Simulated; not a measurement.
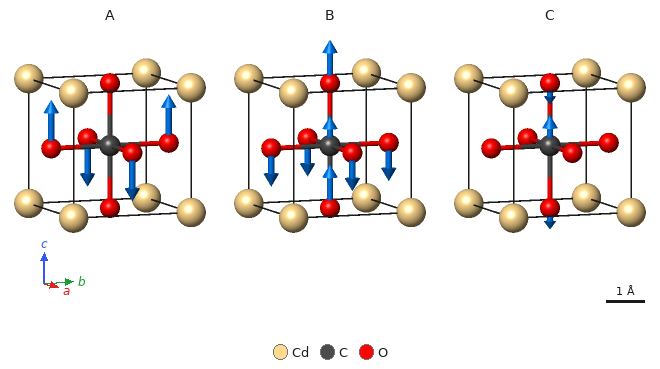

Modes of solid CdCO3 (a generated structure) at a fixed volume, space group Pm-3m (No. 221), at the zone centre (one member of each degenerate set). The blue arrows give the relative displacements of the atoms. A ball-and-stick model of the cell of the calculation, seen slightly off an axis. Only the shorter bonds are drawn.

All numbers below come from DFT PBEsol, scalar-relativistic, plane waves, PAW.

The frequencies depend somewhat on the k-mesh and the smearing.

Q: Give the symmetry species and the selection rules of each.

A: A is T₂u, silent by symmetry (neither infrared- nor Raman-active) (244 cm⁻¹). B is T₁u, infrared-active by symmetry (541 cm⁻¹). C is T₁u, infrared-active by symmetry (1070i cm⁻¹). The crystal has a centre of inversion, so no mode is both. In a metal the free carriers screen the infrared response.

Run time: the PBEsol phonon run behind this needed 2.5 min on one thread of Intel Xeon at 2.5 GHz (Skylake/Cascade Lake), with a peak memory of 0.94 GiB. The host was shared, so the time is rough. The program was a development build.
